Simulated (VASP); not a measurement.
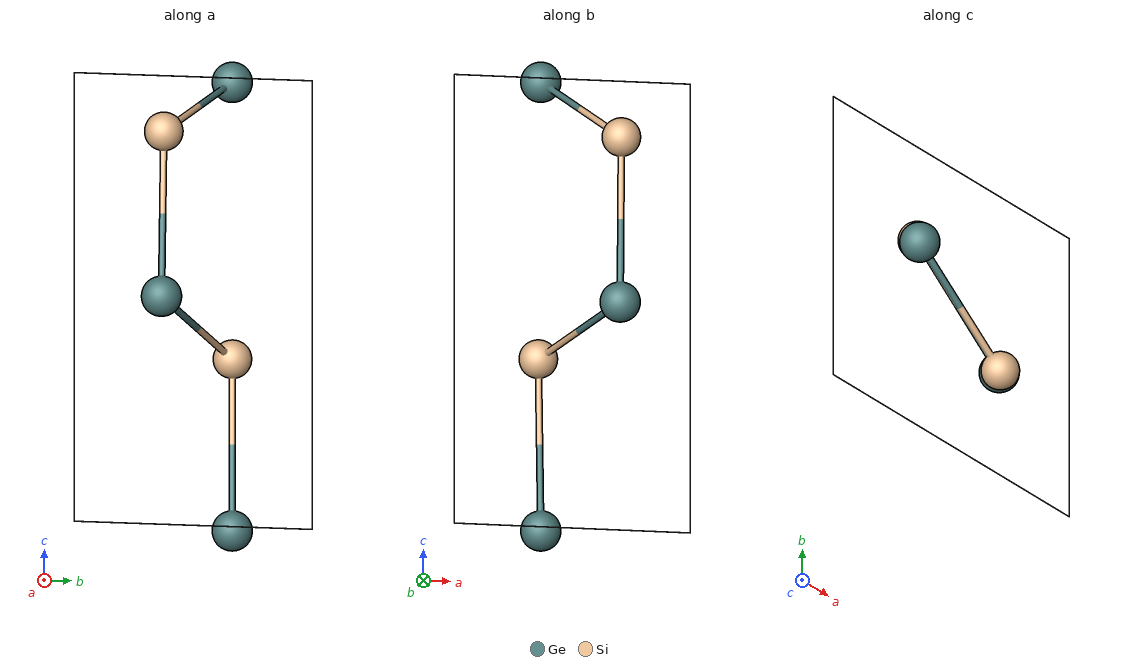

This ball-and-stick model is shown along the a axis, along the b axis and along the c axis. The frame is the unit cell; atoms at its boundary are shown with their periodic copies.

Lattice parameters: a = 3.959 Å, b = 3.994 Å, c = 6.444 Å, α = 90.87°, β = 91.60°, γ = 121.04°. Put a along x and b in the xy plane.

> Give the structure in the form of a POSCAR file, with free fractional coordinates to two decimals.

```
Ge Si
1.0
     3.959    0.000    0.000
    -2.060    3.422    0.000
    -0.180   -0.222    6.438
Ge Si
2 2
Direct
  0.37 0.66 0.99
  0.70 0.37 0.51
  0.36 0.66 0.37
  0.71 0.38 0.88
```

The initial geometry was a structure type filled with these elements by a generator (whether the compound takes this form wasn't checked). Earlier steps of the study may have refined or changed the cell and positions. It was run through VASP as a DFT input.

At this level of theory the cell isn't at rest (force components up to 1.7 eV/Å), so its distances can differ from those at equilibrium, the more so the softer the solid.

Run time: the PBE single point behind this (4 atoms in its input) needed 2.9 min on one MPI rank of Intel Xeon Platinum 8488C. Launch command: `mpirun -np 1 vasp_std`. The host was shared, so the time is rough.
